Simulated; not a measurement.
**AlGaN: a changed input and its effect**

System: AlGaN (P6₃/mmc, 6 atoms in the cell).
Method of run 1: DFT PBE, scalar-relativistic, plane waves, PAW, spin-polarised.

The structure was made by a generator, so it may or may not be a known phase. Text and figures count atoms from 1; the logs count them from 0 in places.

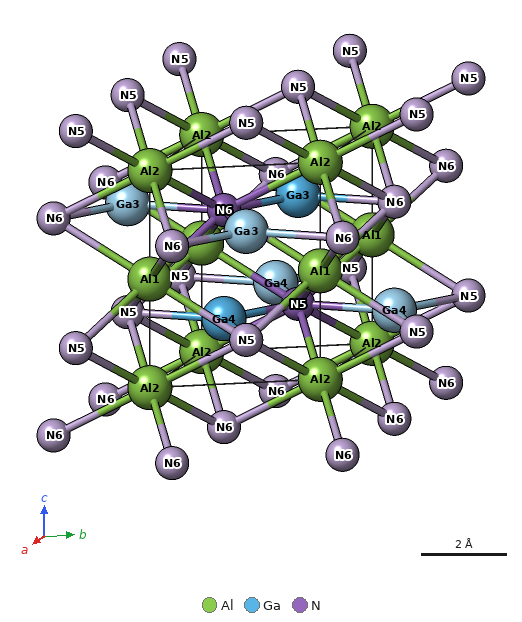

Fig. 1: The structure (ball-and-stick view of the cell of the calculation, seen slightly off an axis; neighbours outside the cell are drawn fainter; atoms are numbered from 1 in the order of the input). An atom can appear more than once, as a periodic image.

## Input file, run 1
```yaml
crystal:
  lattice:
    - [4.14429216, 0.0, 0.0]
    - [-2.07214608, 3.58906229, 0.0]
    - [0.0, 0.0, 5.27343164]
  atoms:
    - { symbol: Al, position: [0.0, 0.0, 0.5] }
    - { symbol: Al, position: [0.0, 0.0, 0.0] }
    - { symbol: Ga, position: [0.33333333, 0.66666667, 0.75] }
    - { symbol: Ga, position: [0.66666667, 0.33333333, 0.25] }
    - { symbol: "N", position: [0.33333333, 0.66666667, 0.25], spin: 1.0 }
    - { symbol: "N", position: [0.66666667, 0.33333333, 0.75], spin: 1.0 }
basis:
  ecutwfc: 420
kpoints:
  mp_grid: { grid: [6, 6, 4] }
hamiltonian:
  xc: pbe
scf:
  occupations: { method: gaussian, width: 0.1 }
  lower_state_search: "off"
output:
  forces: true
  stress: true
  eigenvalues: true
  populations: true
magnetization:
  spin_polarized: true
```

Launched with:
```bash
dft run input.yaml --threads 1 --pin off --max-ram 2560MiB --backend cpu --events-out ev --progress --plain --runs-dir out
```

Hardware: 1 thread of Intel Xeon @ 2.50GHz (Skylake/Cascade Lake), 189 GiB of memory available, shared host.

## Output, shortened to warnings, some set-up lines, iterations and results (run 1)
```
WARN: the starting moments were not kept: the SCF closed with an absolute magnetisation of 1.3e-5 μB, where they sum to 2 μB in size (2 sites). That is at most 0.1 of that sum. Measured as dr2_m measures the in/out step, that magnetisation stands 3.8e-11 eV from none, at or under the dr2_threshold of 1.0e-7 eV: it is no larger than a step whose dr2_m would equal this threshold. The system may …
Basis set: ecut = 420 eV, 1529 PW (Γ), exchange–correlation on 60×60×72 points (8 copies of the dense FFT grid, shifted against one another)
Symmetry: 24 space group operations
k-points: 21 of 144
Initial density: superposition of atomic densities (chi_scale 0.1, normalization cell, long waves kept (reshape's long-wave potential 0.01 eV rms))
[...]
SCF iter   1: F=—  HF=-9403.247358 eV  |F-HF|=—  |Δ(HF+E_count)|=         —  Δρ=3.13e-2 (↑3.13e-2 ↓2.78e-2)  dr2=6.14e-1  dr2_m=3.34e-1  M=0.708 μB ∫|m|=0.870 μB  β_m=0.30  …
SCF iter   2: F=—  HF=-9403.274053 eV  |F-HF|=—  |Δ(HF+E_count)|=   2.67e-2  Δρ=2.32e-2 (↑2.32e-2 ↓2.17e-2)  dr2=3.39e-1  dr2_m=2.21e-1  M=0.615 μB ∫|m|=0.755 μB  β_m=0.30  …
SCF iter   3: F=—  HF=-9403.238204 eV  |F-HF|=—  |Δ(HF+E_count)|=   3.58e-2  Δρ=1.50e-2 (↑1.34e-2 ↓1.50e-2)  dr2=3.85e-2  dr2_m=1.39e-1  M=0.569 μB ∫|m|=0.671 μB  β_m=0.30  …
SCF iter   4: F=—  HF=-9403.274513 eV  |F-HF|=—  |Δ(HF+E_count)|=   3.63e-2  Δρ=1.16e-2 (↑1.16e-2 ↓1.11e-2)  dr2=5.56e-3  dr2_m=9.02e-2  M=0.537 μB ∫|m|=0.607 μB  β_m=0.30  …
SCF iter   5: F=—  HF=-9403.301563 eV  |F-HF|=—  |Δ(HF+E_count)|=   2.70e-2  Δρ=9.39e-3 (↑9.39e-3 ↓9.08e-3)  dr2=1.90e-3  dr2_m=6.03e-2  M=0.504 μB ∫|m|=0.555 μB  β_m=0.30  …
[... 8 lines ...]
SCF iter  14: F=—  HF=-9403.368905 eV  |F-HF|=—  |Δ(HF+E_count)|=   9.33e-6  Δρ=3.67e-5 (↑3.67e-5 ↓2.87e-5)  dr2=1.41e-6  dr2_m=4.48e-7  M=0.002 μB ∫|m|=0.002 μB  β_m=0.68  …
SCF iter  15: F=-9403.368906 eV  HF=-9403.368906 eV  |F-HF|=2.27e-8  |Δ(HF+E_count)|=   2.40e-7  Δρ=7.11e-6 (↑7.11e-6 ↓6.00e-6)  dr2=5.43e-8  dr2_m=1.96e-8  M=0.000 μB …
SCF iter  16: F=-9403.368906 eV  HF=-9403.368906 eV  |F-HF|=2.02e-9  |Δ(HF+E_count)|=   3.07e-8  Δρ=1.32e-6 (↑1.32e-6 ↓1.05e-6)  dr2=3.86e-9  dr2_m=4.56e-10  M=0.000 μB …
SCF iter  17: F=-9403.368906 eV  HF=-9403.368906 eV  |F-HF|=3.27e-11  |Δ(HF+E_count)|=  2.78e-10  Δρ=2.62e-7 (↑2.62e-7 ↓2.00e-7)  dr2=1.19e-10  dr2_m=1.56e-11  M=-0.000 μB …
SCF 1 converged in 17 iterations: F = -9403.368906 eV  dr2 = 1.19e-10
SCF converged after 17 iterations
Magnetization: -0.0000 μB (21.0000 up, 21.0000 down)
Absolute magnetization: 0.0000 μB (∫|ρ↑−ρ↓|, with the PAW one-centre terms)
Spin contamination: 0.0000 ħ² per cell (⟨S²⟩ above its minimum at these occupations)
Per-site moments (μB) at R_I (Å): [(-9.973966502277258e-7, 1.08764527575), (-9.973966501499923e-7, 1.08764527575), (-2.223586963524522e-7, 0.9869921299238942), (-2.2235869637711307e-7, 0.9869921299238942), (-3.908825063396978e-6, 0.9869921299238942), (-3.908825063360748e-6, 0.9869921299238942)]
Free energy (F): -9403.368906 eV
Harris-Foulkes:  -9403.368906 eV  (|F-HF|=3.27e-11)
Internal energy: -9403.352757 eV  (E = F + TS)
E sigma→0 (E₀):  -9403.360832 eV
Entropy (-TS):   -0.016148 eV (-2.691 meV/atom)
Fermi energy:    10.144430 eV
--- Per-component energies (eV) ---
  E_band       = -14.848737
  E_kinetic    = 522.369914
  E_local      = -4279.740233  (includes V_loc(G=0)·N_el)
  E_nonlocal   = 963.391239
  E_hartree    = 1981.031060
  E_xc         = -336.080961
  E_vxc        = -323.946886  (∫ρ·V_xc dr)
  E_paw        = -5160.501823  (= ΣΔE_a)
  E_vpaw       = -858.984922  (= ΣTr[D̂ρ^β])
  E_aug_tail   = -0.000083  (compensation charges beyond the density's cutoff)
  E_ewald      = -3093.821870
  E_smearing   = -0.016148  (= −TS)
  E_closure    = 0.000000  (closes the sum)
  Σ components = -9403.368906   (vs F -9403.368906, Δ=0.00e0)
--- Forces (eV/Å), atoms counted from 1 ---
  atom   1  Al     0.00000000     0.00000000     0.00000000
  atom   2  Al     0.00000000    -0.00000000     0.00000000
  atom   3  Ga     0.00000000     0.00000000     0.00000000
  atom   4  Ga     0.00000000    -0.00000000     0.00000000
  atom   5  N      0.00000000    -0.00000000     0.00000000
  atom   6  N      0.00000000     0.00000000     0.00000000
  max |Σ_I F_I| component: 4.63e-17 eV/Å
--- Stress (GPa, compression-positive) ---
        3.281756       0.000000       0.000000
        0.000000       3.281756       0.000000
        0.000000       0.000000       3.058372
  P = ⅓ Tr σ = 3.2073 GPa (32.073 kbar)
--- Löwdin populations: 6 sites ---
  site symbol       q [e]    m [muB]
     0     Al      2.5165    -0.0000
     1     Al      2.5165    -0.0000
     2     Ga     12.7889    -0.0000
     3     Ga     12.7889    -0.0000
     4      N      5.5876    -0.0000
     5      N      5.5876    -0.0000
  spilling = 0.005091 (of n_electrons = 42.000000)
```

The input of run 2 differs as follows (lines with − go, lines with + come):
```diff
-    - { symbol: "N", position: [0.33333333, 0.66666667, 0.25], spin: 1.0 }
-    - { symbol: "N", position: [0.66666667, 0.33333333, 0.75], spin: 1.0 }
+    - { symbol: "N", position: [0.33333333, 0.66666667, 0.25] }
+    - { symbol: "N", position: [0.66666667, 0.33333333, 0.75] }
-  populations: true
-magnetization:
-  spin_polarized: true
```

How does run 2 compare with run 1?

The energy is the same within 0.01 meV per atom. The SCF takes 6 iterations against 17. On the same kind of shared host run 2 took about 0.25 times as long. The two runs start from different initial densities, which also moves the count.

## Output, shortened to warnings, some set-up lines, iterations and results (run 2)
```
Basis set: ecut = 420 eV, 1529 PW (Γ), exchange–correlation on 60×60×72 points (8 copies of the dense FFT grid, shifted against one another)
Symmetry: 24 space group operations
k-points: 21 of 144
Initial density: superposition of atomic densities (neutral atoms: chi_scale 0, normalization atom), corrected by the library's trained network
[...]
SCF iter   1: F=—  HF=-9403.370774 eV  |F-HF|=—  |Δ(HF+E_count)|=         —  Δρ=3.53e-3  dr2=6.44e-3  ethr=1.77e-3  ⟨swp⟩=6.3  Hψ=2560  notcnv=0
SCF iter   2: F=—  HF=-9403.369203 eV  |F-HF|=—  |Δ(HF+E_count)|=   1.57e-3  Δρ=2.00e-3  dr2=2.08e-3  ethr=1.53e-5  ⟨swp⟩=1.2  Hψ=746  notcnv=0
SCF iter   3: F=—  HF=-9403.369186 eV  |F-HF|=—  |Δ(HF+E_count)|=   1.64e-5  Δρ=6.57e-4  dr2=2.15e-4  ethr=4.96e-6  ⟨swp⟩=2.0  Hψ=952  notcnv=0
SCF iter   4: F=—  HF=-9403.368954 eV  |F-HF|=—  |Δ(HF+E_count)|=   2.33e-4  Δρ=1.83e-4  dr2=1.44e-5  ethr=5.13e-7  ⟨swp⟩=2.0  Hψ=947  notcnv=0
SCF iter   5: F=—  HF=-9403.368906 eV  |F-HF|=—  |Δ(HF+E_count)|=   4.78e-5  Δρ=3.78e-5  dr2=7.52e-7  ethr=3.42e-8  ⟨swp⟩=2.0  Hψ=984  notcnv=0
SCF iter   6: F=-9403.368906 eV  HF=-9403.368906 eV  |F-HF|=1.15e-7  |Δ(HF+E_count)|=   1.54e-7  Δρ=1.43e-5  dr2=9.45e-8  ethr=2.38e-10  ⟨swp⟩=6.7  Hψ=2403  notcnv=0
SCF 1 converged in 6 iterations: F = -9403.368906 eV  dr2 = 9.45e-8
SCF converged after 6 iterations
Free energy (F): -9403.368906 eV
Harris-Foulkes:  -9403.368906 eV  (|F-HF|=1.15e-7)
Internal energy: -9403.352758 eV  (E = F + TS)
E sigma→0 (E₀):  -9403.360832 eV
Entropy (-TS):   -0.016147 eV (-2.691 meV/atom)
Fermi energy:    10.144427 eV
--- Per-component energies (eV) ---
  E_band       = -14.839234
  E_kinetic    = 522.371793
  E_local      = -4279.729667  (includes V_loc(G=0)·N_el)
  E_nonlocal   = 963.393836
  E_hartree    = 1981.020510
  E_xc         = -336.081237
  E_vxc        = -323.947309  (∫ρ·V_xc dr)
  E_paw        = -5160.506042  (= ΣΔE_a)
  E_vpaw       = -858.991234  (= ΣTr[D̂ρ^β])
  E_aug_tail   = -0.000083  (compensation charges beyond the density's cutoff)
  E_ewald      = -3093.821870
  E_smearing   = -0.016147  (= −TS)
  E_closure    = 0.000000  (closes the sum)
  Σ components = -9403.368906   (vs F -9403.368906, Δ=0.00e0)
--- Forces (eV/Å), atoms counted from 1 ---
  atom   1  Al     0.00000000    -0.00000000     0.00000000
  atom   2  Al     0.00000000     0.00000000     0.00000000
  atom   3  Ga     0.00000000     0.00000000     0.00000000
  atom   4  Ga     0.00000000    -0.00000000     0.00000000
  atom   5  N      0.00000000    -0.00000000     0.00000000
  atom   6  N      0.00000000     0.00000000     0.00000000
  max |Σ_I F_I| component: 1.11e-16 eV/Å
--- Stress (GPa, compression-positive) ---
        3.281383      -0.000000       0.000000
        0.000000       3.281383       0.000000
        0.000000       0.000000       3.057986
  P = ⅓ Tr σ = 3.2069 GPa (32.069 kbar)
```

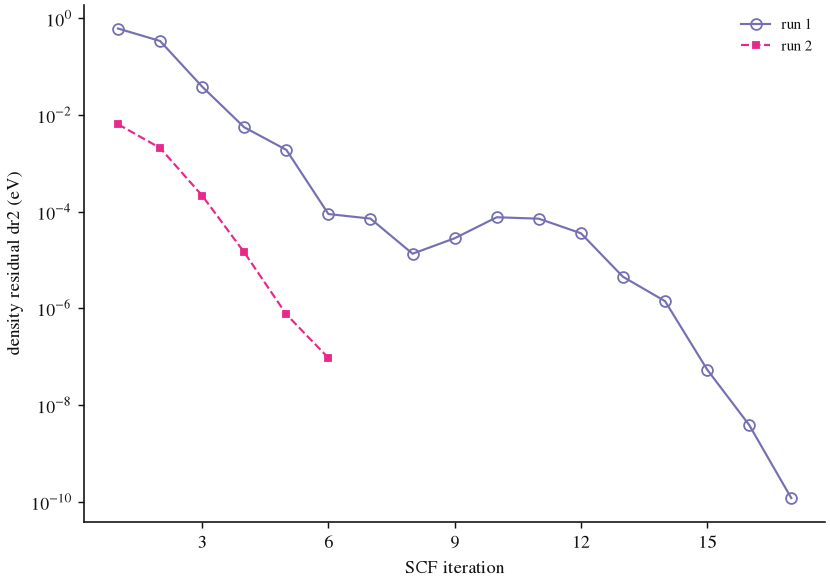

Fig. 2: Convergence of the two runs: density residual dr2 against the SCF iteration. Run 1 takes 17 iterations in all, and run 2 takes 6.

## The two runs side by side

```tsv
quantity	run 1	run 2
outcome	converged	converged
free energy per atom (eV)	−1567.2282	−1567.2282
energy per atom, smearing taken to zero (eV)	−1567.2268	−1567.2268
gap on the mesh (eV)	0.00	0.00
net moment of the cell (μB)	0.00	–
absolute moment of the cell (μB)	0.00	–
pressure (GPa)	3.21	3.21
largest force (eV/Å)	0.000	0.000
SCF iterations	17	6
irreducible k-points	21	21
plane waves at Γ	1529	1529
wall time (shared host)	19 s	4.7 s
```

For run 1: Warnings: starting moments were lost or changed.
